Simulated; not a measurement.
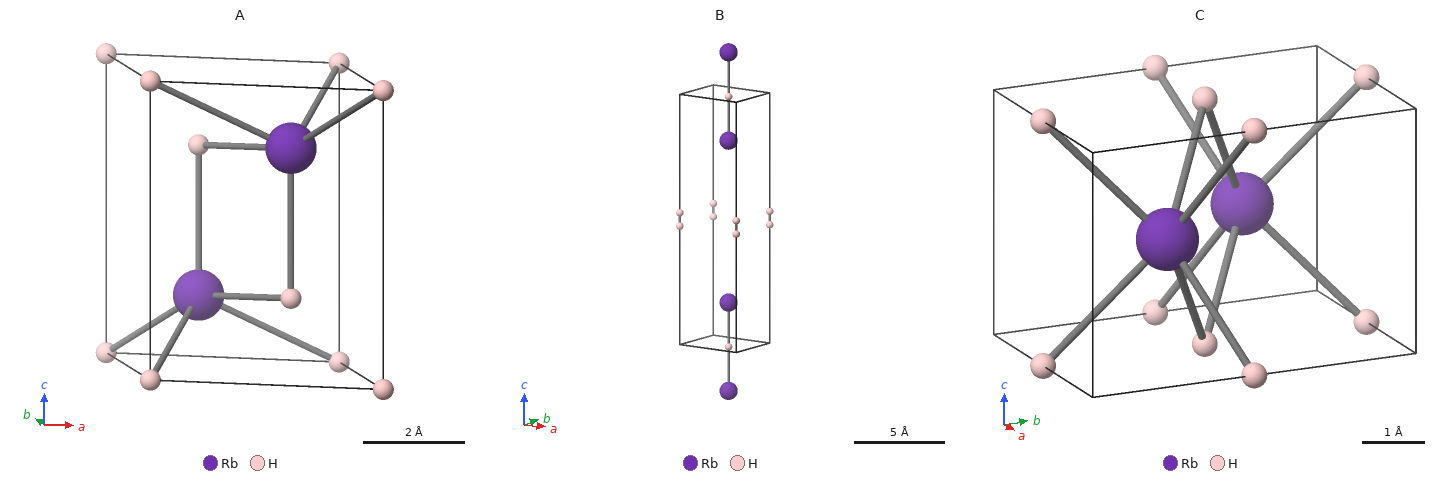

Three structures of Rb2H3, each relaxed to rest (conventional cells in solid outline, small ones repeated, each panel with its own scale). Method: DFT PBE, scalar-relativistic, plane waves, PAW, without spin polarisation.

Name the structure in each panel.

Answer. A: 5 atoms a cell on a primitive hexagonal lattice, P-3m1; B: 5 atoms a cell on a primitive hexagonal lattice, P-6m2; C: 5 atoms a cell on a primitive hexagonal lattice, P6/mmm.

Which of these is lowest in energy, and how far above it do the others lie?

Answer. B, then A (+162 meV/atom) and C (+250 meV/atom), energies at zero smearing.

Collect the results in a table.

Answer.
| panel | structure | E − E(lowest) (meV/atom) | volume (Å³/atom) | gap (eV) |
| --- | --- | --- | --- | --- |
| B | P-6m2 | 0 | 63.6 | metal |
| A | P-3m1 | 162 | 25.3 | metal |
| C | P6/mmm | 250 | 35.6 | metal |

Some of these may be structure types tried for this composition rather than known phases, and the most stable form need not be among them. Gaps are taken on the k-mesh, the band path or extra points of each run.

Wall-clock times with 5 atoms in the input: PBE single point, 45 s; PBE cell relaxation (2 runs), 30 to 61 s each. They ran on one thread of various AMD EPYC and Arm Neoverse processors. This isn't a like-for-like benchmark. The hosts were shared, and the program was a development build.
